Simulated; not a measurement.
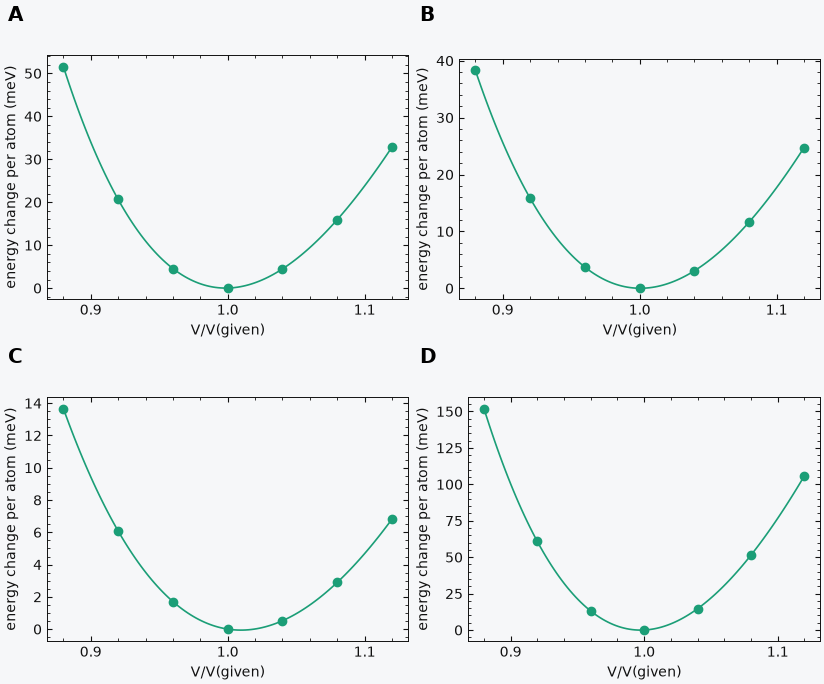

Each panel shows the energy change per atom against V/V(given) for one of these solids: Cl, Cmce (No. 64), 61.0 Å³/atom; Cs, Fm-3m (No. 225), 128.7 Å³/atom; Fe, P6/mmm (No. 191), 10.6 Å³/atom; In, P6_3/mmc (No. 194), 28.4 Å³/atom.

How it was computed, with an electronic-structure code: plane-wave DFT, scalar-relativistic PAW made under PBE with cores redone for the functional, no dispersion; the given relaxed cell is scaled uniformly, energy at zero smearing counts from the unscaled cell, pressure at the given Fermi-Dirac smearing is positive in compression. Level: revPBE, no spin polarisation.

### Which panel belongs to which solid?

A is In (energy change per atom from 0.00 meV to 51.59 meV, V0 28.4 Å³/atom, B0 31.8 GPa); B is Cl (energy change per atom from 0.00 meV to 38.31 meV, V0 60.99 Å³/atom, B0 11.1 GPa); C is Cs (energy change per atom from 0.00 meV to 13.67 meV, V0 130 Å³/atom, B0 1.67 GPa); D is Fe (energy change per atom from 0 meV to 152 meV, V0 10.56 Å³/atom, B0 264 GPa).

For Cl, limits of the calculation: bonds stretch with the cell, so the curve is stiffer than the relaxed crystal; no dispersion: the cell expands far past the measured one.

For Fe, limits of the calculation: held non-magnetic: a magnetic state may lie lower.

Cost: 28 timed runs behind this (revPBE equation of state) took 1.6 to 8.6 s of wall time each (median 3.2 s), on 2 threads of Arm Neoverse N1 or Arm Neoverse V2 (where recorded). Some hosts were shared with other jobs. The program was a development build.
